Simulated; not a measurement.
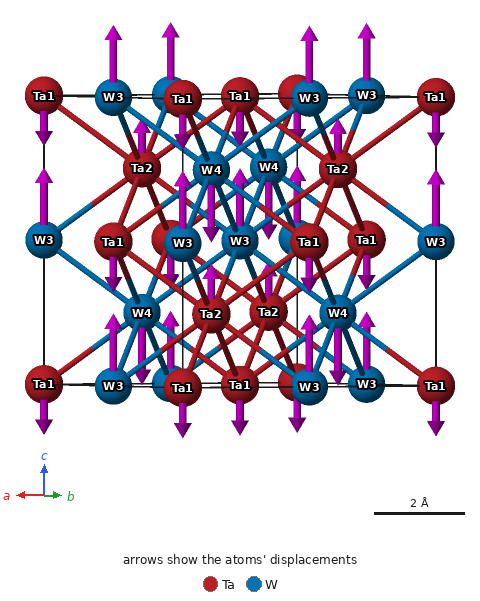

One vibrational mode of crystalline TaW (a generated structure) at the zone centre. The purple arrows give the relative displacements of the atoms. Style: ball-and-stick. Shown: the conventional cell (4 times the calculation's cell), from a free direction. Lengths and directions refer to the drawn axes.

Computed with DFT PBE, scalar-relativistic, plane waves, PAW. Settings: plane-wave cutoff 420 eV; k-point mesh 12 × 12 × 12; occupations fermi dirac; smearing width 0.15 eV; no spin polarisation.

The frequencies depend somewhat on the k-mesh and the smearing.

### What mode is this, and where does it lie in the spectrum?

This is the T₂g mode (triply degenerate; one member of the set is drawn) at 4.77 THz, the lowest optical level, Raman-active by symmetry. All motion is along c; atoms of one kind move against one another, with no net shift of any sublattice; the kinetic energy is shared as W 73 %, Ta 27 %.

Run time: a run of the PBE phonon calculation behind this took 15 min of wall time on one thread of Arm Neoverse V2, with a peak memory of 1.9 GiB. The host was shared with other jobs. The program was a development build.
